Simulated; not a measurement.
**Energy of YP along an even scaling of the cell**

System: YP (Fm-3m, 2 atoms in the cell).
Method: DFT PBEsol, scalar-relativistic, plane waves, PAW, no spin polarisation.

The 7 runs differ only in the geometry, by an even scaling of the cell at fixed fractional positions.

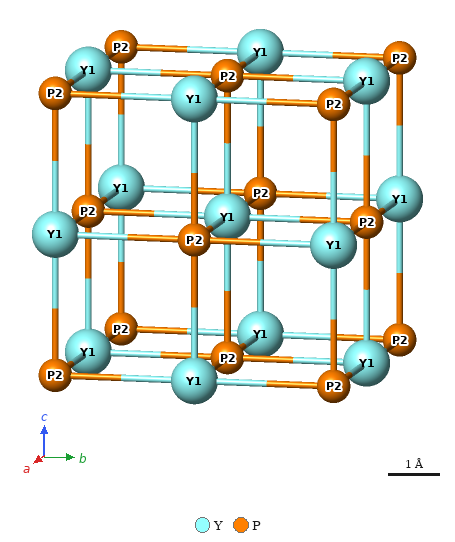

Figure 1. The structure of run 4 (ball-and-stick view of the cell 4 times as large as that of the calculation, set on its symmetry axes, seen slightly off an axis; atoms are numbered from 1 in the order of the input).

## Input of run 4
```yaml
crystal:
  lattice:
    - [0.0, 2.8185268028, 2.8185268028]
    - [2.8185268028, 0.0, 2.8185268028]
    - [2.8185268028, 2.8185268028, 0.0]
  atoms:
    - { symbol: "Y", position: [0.5, 0.5, 0.5] }
    - { symbol: P, position: [0.0, 0.0, 0.0] }
basis:
  ecutwfc: 420
  ecutrho_ratio: 4
kpoints:
  mp_grid: { grid: [10, 10, 10] }
hamiltonian:
  xc: pbesol
scf:
  occupations: { method: gaussian, width: 0.05 }
output:
  forces: true
  stress: true
  eigenvalues: true
```

Command:
```bash
dft run input.yaml --threads 4 --pin off --max-ram 4096MiB --backend cpu --events-out ev --progress --plain --runs-dir out
```

Lattice vectors (Å) and fractional positions of run 4:
```
   0.000000    2.818527    2.818527
   2.818527    0.000000    2.818527
   2.818527    2.818527    0.000000
Y   0.500000  0.500000  0.500000
P   0.000000  0.000000  0.000000
```

Run 6 differs from it as follows:
```diff
-    - [0.0, 2.8185268028, 2.8185268028]
-    - [2.8185268028, 0.0, 2.8185268028]
-    - [2.8185268028, 2.8185268028, 0.0]
+    - [0.0, 2.838865308, 2.838865308]
+    - [2.838865308, 0.0, 2.838865308]
+    - [2.838865308, 2.838865308, 0.0]
```

## Results, with one run withheld

| run | volume per atom (Å³) | free energy per atom, from the lowest run given (meV) | pressure (GPa) |
| --- | --- | --- | --- |
| 1 | 21.119 | 10.48 | 3.99 |
| 2 | 21.559 | 2.49 | 1.87 |
| 3 | 21.999 | 0.00 | −0.03 |
| 4 | 22.391 | 1.97 | −1.56 |
| 5 | 22.439 | 2.47 | −1.74 |
| 6 | 22.879 | ? | ? |
| 7 | 22.916 | 10.23 | −3.44 |

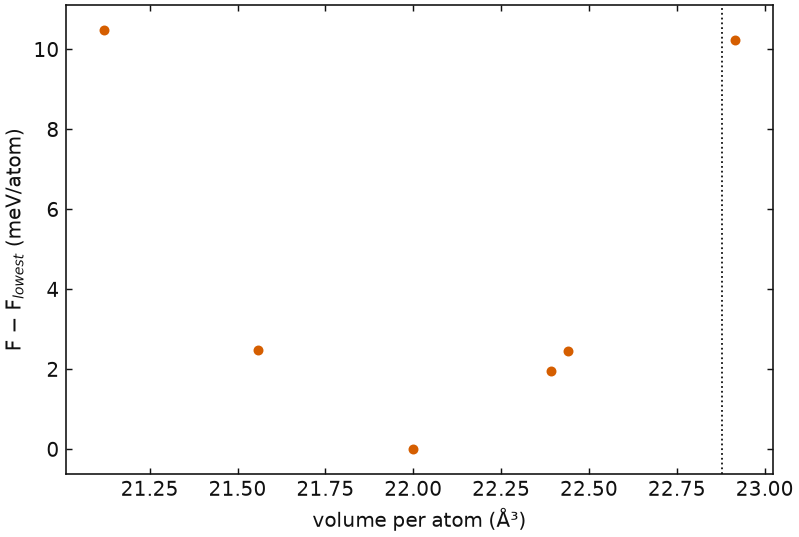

Figure 2. Free energy per atom of the runs given; the dotted line marks run 6.

What should run 6 give?

A cubic polynomial in V^(−2/3) (the Birch–Murnaghan form), fitted to the 6 runs given, misses them by under 0.01 meV per atom. With x = V^(−2/3) − 0.12715 Å⁻², it reads F = 0.04585 − 419.31 x + 8.6175e+05 x² − 2.3401e+05 x³ (meV per atom). At run 6 it gives 9.45 meV per atom, and the run itself gives 9.44. The slope of the fit gives a pressure −dF/dV of −3.31 GPa there, and the run prints −3.31 GPa. The fit has its minimum at 21.993 Å³ per atom, where V d²F/dV² gives 90.5 GPa: the bulk modulus at this level, since symmetry fixes the shape and the positions.

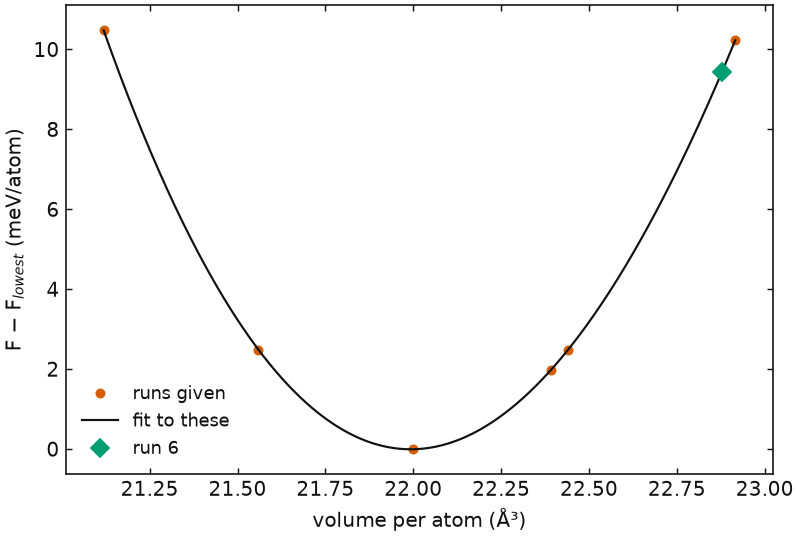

Figure 3. The fit and the withheld run.

## Output, shortened to warnings, some set-up lines, iterations and results (run 6)
```
Basis set: ecut = 420 eV, 893 PW (Γ), exchange–correlation on 54×54×54 points (8 copies of the dense FFT grid, shifted against one another)
Symmetry: 48 space group operations
k-points: 47 of 1000
Initial density: superposition of atomic densities (neutral atoms: chi_scale 0, normalization atom), corrected by the library's trained network
[...]
SCF iter   1: F=—  HF=-4538.470374 eV  |F-HF|=—  |Δ(HF+E_count)|=         —  Δρ=3.62e-3  dr2=1.03e-2  ethr=1.77e-3  ⟨swp⟩=6.3  Hψ=3433  notcnv=0
SCF iter   2: F=—  HF=-4538.466719 eV  |F-HF|=—  |Δ(HF+E_count)|=   3.65e-3  Δρ=1.31e-3  dr2=1.08e-3  ethr=6.46e-5  ⟨swp⟩=2.0  Hψ=1189  notcnv=0
SCF iter   3: F=—  HF=-4538.466521 eV  |F-HF|=—  |Δ(HF+E_count)|=   1.98e-4  Δρ=2.49e-4  dr2=1.74e-5  ethr=6.72e-6  ⟨swp⟩=2.0  Hψ=731  notcnv=0
SCF iter   4: F=—  HF=-4538.466525 eV  |F-HF|=—  |Δ(HF+E_count)|=   4.01e-6  Δρ=2.99e-5  dr2=3.38e-7  ethr=1.09e-7  ⟨swp⟩=2.4  Hψ=815  notcnv=0
SCF iter   5: F=-4538.466525 eV  HF=-4538.466525 eV  |F-HF|=1.26e-9  |Δ(HF+E_count)|=   6.36e-8  Δρ=3.23e-6  dr2=2.63e-9  ethr=2.11e-9  ⟨swp⟩=2.5  Hψ=836  notcnv=0
SCF iter   6: F=-4538.466525 eV  HF=-4538.466525 eV  |F-HF|=2.73e-12  |Δ(HF+E_count)|=   1.90e-9  Δρ=2.37e-7  dr2=1.67e-11  ethr=1.64e-11  ⟨swp⟩=3.1  Hψ=2603  notcnv=0
SCF 1 converged in 6 iterations: F = -4538.466525 eV  dr2 = 1.67e-11
SCF converged after 6 iterations
Free energy (F): -4538.466525 eV
Harris-Foulkes:  -4538.466525 eV  (|F-HF|=2.73e-12)
Internal energy: -4538.466127 eV  (E = F + TS)
E sigma→0 (E₀):  -4538.466326 eV
Entropy (-TS):   -0.000398 eV (-0.199 meV/atom)
Fermi energy:    9.245499 eV
--- Per-component energies (eV) ---
  E_band       = -98.658875
  E_kinetic    = 375.302151
  E_local      = -637.273347  (includes V_loc(G=0)·N_el)
  E_nonlocal   = 85.319095
  E_hartree    = 200.284325
  E_xc         = -233.932655
  E_vxc        = -260.448428  (∫ρ·V_xc dr)
  E_paw        = -3327.514292  (= ΣΔE_a)
  E_vpaw       = -62.126994  (= ΣTr[D̂ρ^β])
  E_aug_tail   = 0.000006  (compensation charges beyond the density's cutoff)
  E_ewald      = -1000.846278
  E_core_change = 0.194869  (= ΣΔE_core)
  E_smearing   = -0.000398  (= −TS)
  E_closure    = 0.000000  (closes the sum)
  Σ components = -4538.466525   (vs F -4538.466525, Δ=0.00e0)
--- Forces (eV/Å), atoms counted from 1 ---
  atom   1  Y      0.00000000    -0.00000000     0.00000000
  atom   2  P     -0.00000000     0.00000000    -0.00000000
  max |Σ_I F_I| component: 3.16e-29 eV/Å
--- Stress (GPa, compression-positive) ---
       -3.312696      -0.000000       0.000000
       -0.000000      -3.312696       0.000000
        0.000000       0.000000      -3.312696
  P = ⅓ Tr σ = -3.3127 GPa (-33.127 kbar)
```

Time and hardware: 7 timed runs behind this (PBEsol single point; inputs of 2 atoms) needed 1.1 s of wall time each, on 4 threads (processor not recorded). The program was a development build.
